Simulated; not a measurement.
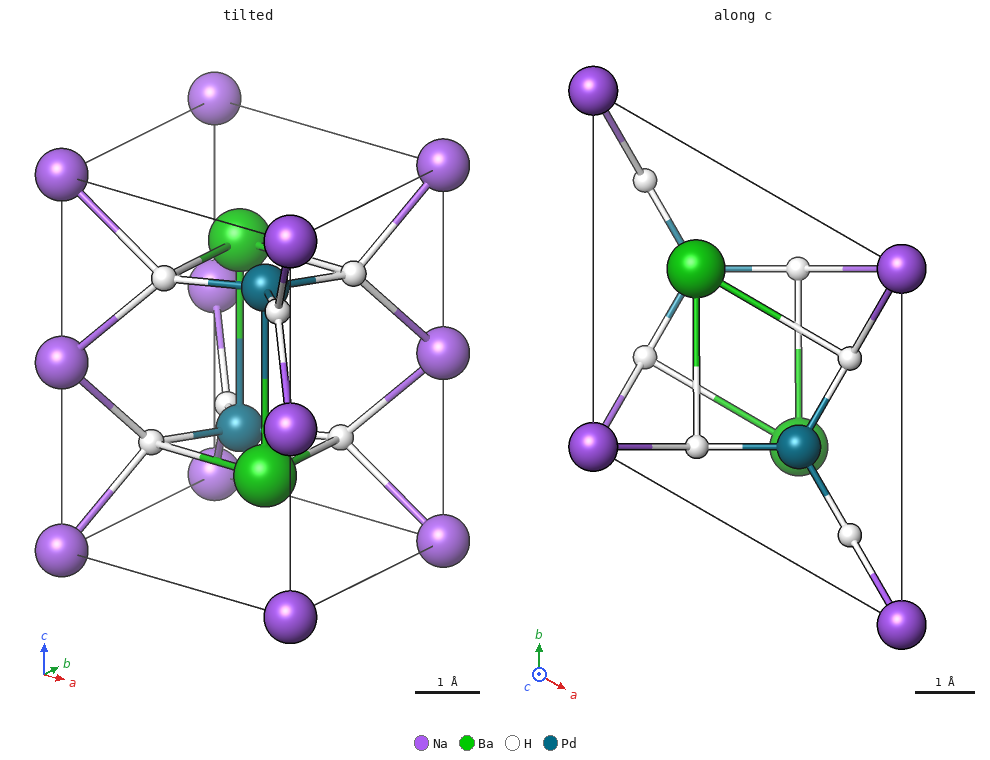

The crystal in a ball-and-stick representation, seen slightly off an axis and along the c axis. One conventional unit cell is framed, with atoms on its boundary repeated.

Cell dimensions are a = 6.048 Å, b = 6.048 Å, c = 6.061 Å, α = 90.00°, β = 90.00°, γ = 120.00°.

Counted as bonded: Ba–H up to 3.30 Å, Ba–Pd up to 3.48 Å, H–Na up to 2.66 Å, H–Pd up to 2.18 Å (cut-off distances).

Q: Work out the formula from the picture.

A: BaNaH3Pd. The cell holds 2 Ba, 2 Na, 6 H, 2 Pd, counting shared atoms by their share.

Q: State the space group and its number.

A: P6_3/mmc (No. 194), with Na on 2a, Ba on 2d, H on 6h and Pd on 2c.

The starting point was a measured structure from the Crystallography Open Database. Earlier steps of the study may have refined or changed the cell and positions. It was run through an electronic-structure code as a DFT input.

Time and hardware: the run behind this (12 atoms in its input) took 2.4 min on one thread of Arm Neoverse V2. The host was shared with other jobs. The program was a development build.
